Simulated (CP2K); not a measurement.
Single-point calculation of InGaAs₂

The run: single-point calculation of InGaAs₂ (4 atoms in the cell). Method and program: with the settings of its input (CP2K 2026.2).

The structure was built on a prototype by a generator; it need not be a known phase. The run did not end well. The geometry comes from this level: r2SCAN.

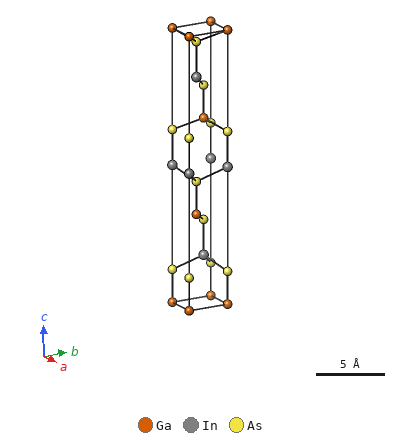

The structure (ball-and-stick view of the cell 3 times as large as that of the calculation, set on its symmetry axes, seen slightly off an axis). An atom can appear more than once, as a periodic image.

### Input file
```
&GLOBAL
 PROJECT run
 RUN_TYPE ENERGY_FORCE
 PRINT_LEVEL LOW
&END GLOBAL
&FORCE_EVAL
 METHOD QS
 STRESS_TENSOR ANALYTICAL
 &DFT
  BASIS_SET_FILE_NAME BASIS_MOLOPT
  POTENTIAL_FILE_NAME GTH_POTENTIALS
  &QS
   EXTRAPOLATION USE_GUESS
  &END QS
  &MGRID
   CUTOFF 500
   REL_CUTOFF 50
  &END MGRID
  &XC
   &XC_FUNCTIONAL PBE
   &END XC_FUNCTIONAL
  &END XC
  &KPOINTS
   SCHEME MONKHORST-PACK 5 5 5
   SYMMETRY F
   FULL_GRID F
  &END KPOINTS
  &SCF
   ADDED_MOS 10
   EPS_SCF 1e-6
   MAX_SCF 2
   &DIAGONALIZATION
   &END DIAGONALIZATION
   &MIXING
    METHOD BROYDEN_MIXING
    ALPHA 0.3
   &END MIXING
   &SMEAR
    METHOD FERMI_DIRAC
    ELECTRONIC_TEMPERATURE [K] 232
   &END SMEAR
   &PRINT
    &ITERATION_INFO
    &END ITERATION_INFO
   &END PRINT
  &END SCF
  &PRINT
   &BAND_STRUCTURE
    FILE_NAME bands.bs
    ADDED_MOS 6
    &KPOINT_SET
     UNITS B_VECTOR
     SPECIAL_POINT 0.00000000 0.00000000 0.00000000
     NPOINTS 0
    &END KPOINT_SET
    &KPOINT_SET
     UNITS B_VECTOR
     SPECIAL_POINT -0.50000000 -0.50000000 -0.50000000
     NPOINTS 0
    &END KPOINT_SET
    &KPOINT_SET
     UNITS B_VECTOR
     SPECIAL_POINT -0.50000000 -0.18740411 -0.81259589
     NPOINTS 0
    &END KPOINT_SET
    &KPOINT_SET
     UNITS B_VECTOR
     SPECIAL_POINT -0.18740411 0.18740411 -0.50000000
     NPOINTS 0
    &END KPOINT_SET
    &KPOINT_SET
     UNITS B_VECTOR
     SPECIAL_POINT 0.00000000 0.00000000 -0.50000000
     NPOINTS 0
    &END KPOINT_SET
    &KPOINT_SET
     UNITS B_VECTOR
     SPECIAL_POINT 0.00000000 0.34370205 -0.34370205
     NPOINTS 0
    &END KPOINT_SET
    &KPOINT_SET
     UNITS B_VECTOR
     SPECIAL_POINT -0.34370205 0.00000000 -0.65629795
     NPOINTS 0
    &END KPOINT_SET
    &KPOINT_SET
     UNITS B_VECTOR
     SPECIAL_POINT -0.50000000 0.00000000 -0.50000000
     NPOINTS 0
    &END KPOINT_SET
   &END BAND_STRUCTURE
  &END PRINT
 &END DFT
 &SUBSYS
  &CELL
   A 7.22999633 0.00000000 0.00000000
   B 6.02992957 3.98908464 0.00000000
   C 6.02992957 1.81402970 3.55275844
  &END CELL
  &COORD
   SCALED
   Ga 0.99988532 -0.00011468 -0.00011468
   In 0.49950978 0.49950978 0.49950978
   As 0.37033331 0.37033331 0.37033331
   As 0.88027159 0.88027159 0.88027159
  &END COORD
  &KIND Ga
   BASIS_SET SZV-MOLOPT-SR-GTH
   POTENTIAL GTH-PBE
  &END KIND
  &KIND In
   BASIS_SET SZV-MOLOPT-SR-GTH
   POTENTIAL GTH-PBE
  &END KIND
  &KIND As
   BASIS_SET SZV-MOLOPT-SR-GTH
   POTENTIAL GTH-PBE
  &END KIND
 &END SUBSYS
 &PRINT
  &STRESS_TENSOR
  &END STRESS_TENSOR
  &FORCES
  &END FORCES
 &END PRINT
&END FORCE_EVAL
```

Machine: 2 threads of Arm Neoverse V1, 24 GiB of memory available, shared host.

Launched with:
```bash
cp2k.psmp -i run.inp
```

### Log
```
hzwa51

 CP2K| version string:                                       CP2K version 2026.2
 CP2K|            -lib tblite libvori libbqb
 CP2K| Input file name                                                   run.inp

 GLOBAL| Force Environment number                                              1
 GLOBAL| Cholesky decomposition library                                ScaLAPACK
 GLOBAL| Direct generalized diagonalization requested                          F
 GLOBAL| Matrix multiplication library                                 ScaLAPACK

 GENERATE|  Preliminary Number of Bonds generated:                             0
 GENERATE|  Achieved consistency in connectivity generation.

 *******************************************************************************
 *******************************************************************************
 **                                                                           **
 **     #####                         ##              ##                      **
 **    ##   ##            ##          ##              ##                      **
 **   ##     ##                       ##            ######                    **
 **   ##     ##  ##   ##  ##   #####  ##  ##   ####   ##    #####    #####    **
 **   ##     ##  ##   ##  ##  ##      ## ##   ##      ##   ##   ##  ##   ##   **
 **   ##  ## ##  ##   ##  ##  ##      ####     ###    ##   ######   ######    **
 **    ##  ###   ##   ##  ##  ##      ## ##      ##   ##   ##       ##        **
 **     #######   #####   ##   #####  ##  ##  ####    ##    #####   ##        **
 **           ##                                                    ##        **
 **                                                                           **
 **                                                ... make the atoms dance   **
 **                                                                           **
 **                      J. Chem. Phys. 152, 194103 (2020)                    **
 **                                                                           **
 *******************************************************************************

 *** available. The full set of unoccupied MOs will be used. Use           ***
 *** 'ADDED_MOS -1' to always use all available MOs and to get rid of this ***
 *** warning.                                                              ***

 TOTAL NUMBERS AND MAXIMUM NUMBERS

  Total number of            - Atomic kinds:                                   3
                             - Atoms:                                          4
                             - Shell sets:                                     4
                             - Shells:                                        10
                             - Primitive Cartesian functions:                 20
                             - Cartesian basis functions:                     28
                             - Spherical basis functions:                     26

  Maximum angular momentum of- Orbital basis functions:                        2
                             - Local part of the GTH pseudopotential:          0
                             - Non-local part of the GTH pseudopotential:      4

 SCF PARAMETERS         Density guess:                                    ATOMIC
                        --------------------------------------------------------
                        max_scf:                                               2
                        max_scf_history:                                       0
                        max_diis:                                              4
                        --------------------------------------------------------
                        eps_scf:                                        1.00E-06
                        eps_scf_history:                                0.00E+00
                        eps_diis:                                       1.00E-01
                        eps_eigval:                                     1.00E-05
                        --------------------------------------------------------
                        level_shift [a.u.]:                             0.000000
                        added MOs                                         8    0
                        --------------------------------------------------------
                        Mixing method:                            BROYDEN_MIXING
                                                charge density mixing in g-space
                        --------------------------------------------------------
                        Smear method:                                FERMI_DIRAC
                        Electronic temperature [K]:                        232.0
                        Electronic temperature [a.u.]:                  7.35E-04
                        Accuracy threshold:                             1.00E-10
                        --------------------------------------------------------
                        No outer SCF

 Extrapolation method: initial_guess

 Number of electrons:                                                         36
 Number of occupied orbitals:                                                 18
 Number of molecular orbitals:                                                26

 Number of orbital functions:                                                 26
 Number of independent orbital functions:                                     26

 SCF WAVEFUNCTION OPTIMIZATION

  ------------------------------------------------------------------------------
     1 NoMix/Diag. 0.30E+00    0.8     1.09925223      -143.5036506955 -1.44E+02
     2 Broy./Diag. 0.30E+00    1.4     0.06625679      -143.7512431109 -2.48E-01

  Leaving inner SCF loop after reaching     2 steps.

  Electronic density on regular grids:        -35.9999998941        0.0000001059
  Core density on regular grids:               35.9999999954       -0.0000000046
  Total charge density on r-space grids:        0.0000001013
  Total charge density g-space grids:           0.0000001013

  Overlap energy of the core charge distribution:               0.00000000427280
  Self energy of the core charge distribution:               -214.36939796136068
  Core Hamiltonian energy:                                     63.93300477536101
  Hartree energy:                                              27.62255139065068
  Exchange-correlation energy:                                -20.93740130036762
  Electronic entropic energy:                                  -0.00000079392625
  Fermi energy:                                                 0.16763576146405

  Total energy:                                              -143.75124311089414
  Total energy (extrapolated to T->0):                       -143.75124271393102

 *******************************************************************************
 *   ___                                                                       *
 *  /   \                                                                      *
 * [ABORT]                                                                     *
 *  \___/     SCF run NOT converged. To continue the calculation regardless,   *
 *    |             please set the keyword IGNORE_CONVERGENCE_FAILURE.         *
 *  O/|                                                                        *
 * /| |                                                                        *
 *******************************************************************************

 ===== Routine Calling Stack =====

            4 scf_env_do_scf
            3 qs_energies
            2 qs_forces
            1 CP2K

Program received signal SIGABRT: Process abort signal.

Backtrace for this error:
#0  0x46c66131f957 in ???
#1  0x46c681bd4cac in __pthread_kill_implementation
#2  0x46c681b7bfb7 in raise
#3  0x46c681b65d37 in abort
#4  0x46c6619f2d83 in ???
#5  0x46c6619f4297 in ???
#6  0x46c6628c99ab in ???
#7  0x46c6628d3c7b in ???
#8  0x46c66274555b in ???
#9  0x46c6615d4d13 in ???
#10  0x46c6613ca0cf in ???
#11  0x46c661ca745f in ???
#12  0x46c661ca9d0b in ???
#13  0x46c6613c0db3 in ???
#14  0x46c6613bef13 in ???
#15  0x46c681b66573 in __libc_start_call_main
#16  0x46c681b66657 in __libc_start_main_impl
#17  0x46c6613bf06f in ???
#18  0xffffffffffffffff in ???
```

### What the run reported

```tsv
quantity	value
outcome	not converged
space group (tolerance 0.01 Å)	R3m (160)
wall time	4 s (CPU time 6.8 s)
peak memory	0.64 GiB
```

### Diagnosis

Some settings of this run were drawn to be unusual or wrong. The run did not converge. Its last values are not results.
